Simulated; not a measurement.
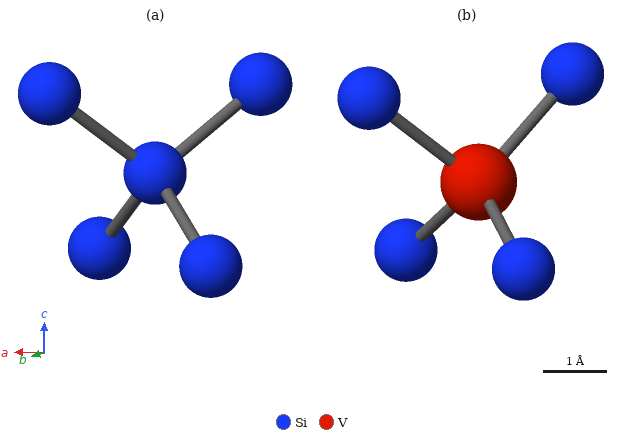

Left: perfect Si. Right: the same region with one point defect, after relaxing the atoms in a supercell of 64 sites. A ball-and-stick model of the atoms within 3.3 Å of one point, seen from a free direction.

Theory: DFT, PBEsol, PAW, plane waves. Settings: plane-wave cutoff 420 eV; k-point mesh 1 × 1 × 1; mesh shifted by (0.25, 0.25, 0.25); collinear spin. Fermi-Dirac smearing of 0.01 eV. The axes drawn are those of the host's conventional cell.

### What kind of defect was made?

A silicon atom is replaced by vanadium.

The charge state of the cell is 0.

### What does the relaxation do around it?

In the host the Si atom has 4 Si at 2.35 Å; the V atom ends with 4 Si at 2.39 to 2.46 Å. Of the host's atoms, a silicon atom moves furthest from its site, by 0.17 Å. The V atom itself moves about 0.28 Å from where it was put, the exact value depending on how a shift of the host is counted. The cell's net moment is 1.00 μB.

The PBEsol relaxation behind this (64 atoms in its input) needed 2.4 min on 7 threads of Arm Neoverse V2. The machine was shared, and the program was a development build.
